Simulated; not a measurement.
Structure (in its standard cell), coordinates from a relaxation at fixed volume with the program, DFT HSE06, scalar-relativistic, plane waves, PAW:

```cif
data_structure
_symmetry_space_group_name_H-M 'P3_121'
_symmetry_Int_Tables_number 152
_cell_length_a 4.5570
_cell_length_b 4.5570
_cell_length_c 5.8354
_cell_angle_alpha 90.000
_cell_angle_beta 90.000
_cell_angle_gamma 120.000
_cell_volume 104.95
loop_
_atom_site_label
_atom_site_type_symbol
_atom_site_symmetry_multiplicity
_atom_site_Wyckoff_symbol
_atom_site_fract_x
_atom_site_fract_y
_atom_site_fract_z
_atom_site_occupancy
Te1 Te 3 b 0.25580 0.00000 0.83333 1
```

### What does the kinematic electron diffraction pattern along [101] look like at 200 kV (B = 0.3 Å²)?

The spots form a centred rectangular net whose two shortest vectors correspond to d = 3.95 Å and 3.27 Å, 65.5° apart. They are 0 1 0 and 1 0 -1. The pattern has symmetry 2. No reflection of this zone is absent.

Strongest reflections with d > 1.00 Å, one of each family (|F|² from tabulated Gaussian fits of the electron scattering factors, times a small damping for the curvature of the Ewald sphere):

```csv
hkl,d (Å),I (strongest = 100)
1 -1 -1,3.269,100
2 -2 -2,1.635,17
0 1 0,3.946,14
2 0 -2,1.635,13
1 1 -1,2.122,12
1 3 -1,1.076,10
```

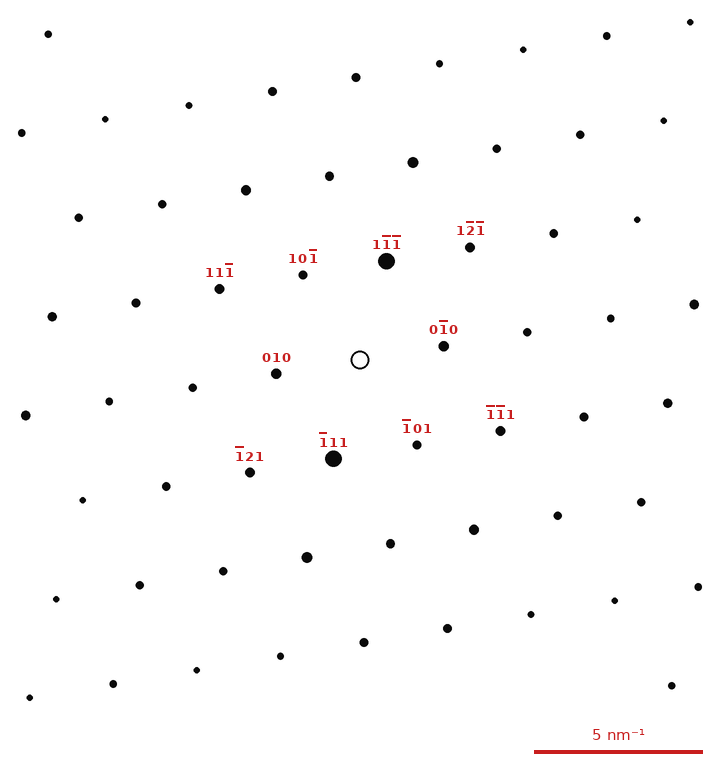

Calculated pattern, seen from the source side with [101] pointing towards the source.

Timing: the HSE06 fixed-volume relaxation behind this (3 atoms in its input) took 3.6 min of wall time on 4 threads of Arm Neoverse V2, with a peak memory of 4.7 GiB. The command was `dft run input.yaml --threads 4 --pin off --max-ram 8192MiB --backend cpu --events-out ev --progress --plain --runs-dir out`. The host was shared, and the program was a development build.
